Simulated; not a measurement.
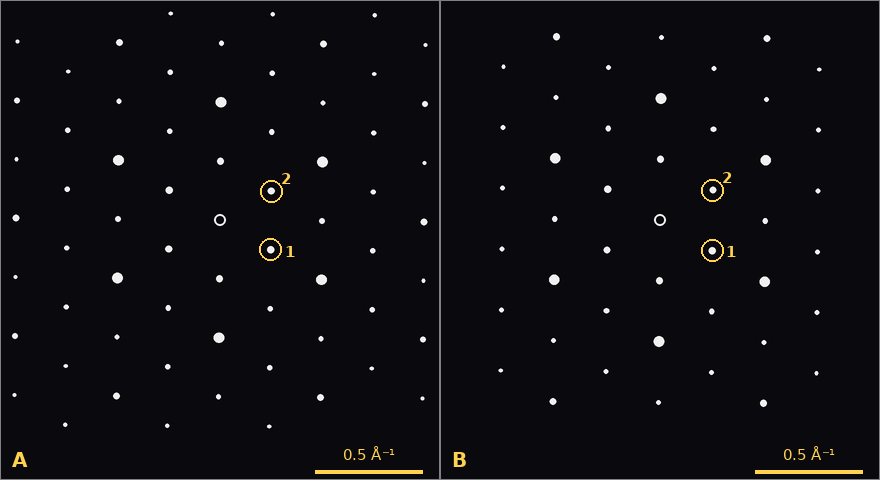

Kinematic electron diffraction patterns (120 kV, B = 0.5 Å², same scale) along [111] of the run's own cell, for the start and the end of one relaxation of Rb2TiCl6 with DFT, PAW plane waves, pbe. k mesh 5×5×5. The start is a generated model structure, and the relaxation ends in the nearest stationary point of its symmetry, not necessarily the ground state. Spot 1 is -1 1 0 and spot 2 is -1 0 1 in both.

Start structure:

```
CELL_PARAMETERS angstrom
0.00000 4.96797 4.96797
4.96797 0.00000 4.96797
4.96797 4.96797 0.00000
ATOMIC_POSITIONS crystal
Ti 0.00000 0.00000 0.00000
Rb 0.25000 0.25000 0.25000
Rb 0.75000 0.75000 0.75000
Cl 0.23700 0.76300 0.76300
Cl 0.76300 0.23700 0.76300
Cl 0.76300 0.23700 0.23700
Cl 0.23700 0.76300 0.23700
Cl 0.76300 0.76300 0.23700
Cl 0.23700 0.23700 0.76300
```

**Which pattern belongs to the start structure, and which to the relaxed one?**

B is the start: its cell gives d(1) = 3.513 Å, d(2) = 3.513 Å and an angle of 60.0°. A is the relaxed structure, with d(1) = 3.625 Å (+3.2 %), d(2) = 3.625 Å (+3.2 %) and 60.0°.

**Summarise the relaxation behind the change.**

The volume changed by +9.9 % to 29.95 Å³ an atom; with the mean shift removed, the atoms moved by up to 0.07 Å relative to the cell; the space group stayed Fm-3m (No. 225); the free energy fell by 10 meV an atom. Relaxed cell: a = 7.251 Å, b = 7.251 Å, c = 7.251 Å, α = 60.00°, β = 60.00°, γ = 60.00°.

Timing: the run behind this (9 atoms in its input) needed 40 s (wall time) on 2 threads of Arm Neoverse V2. The command was `dft run input.yaml --threads 2 --pin off --max-ram 3584MiB --backend cpu --events-out ev --progress --plain --runs-dir out`. The host was shared, so the time is rough. The program was a development build.
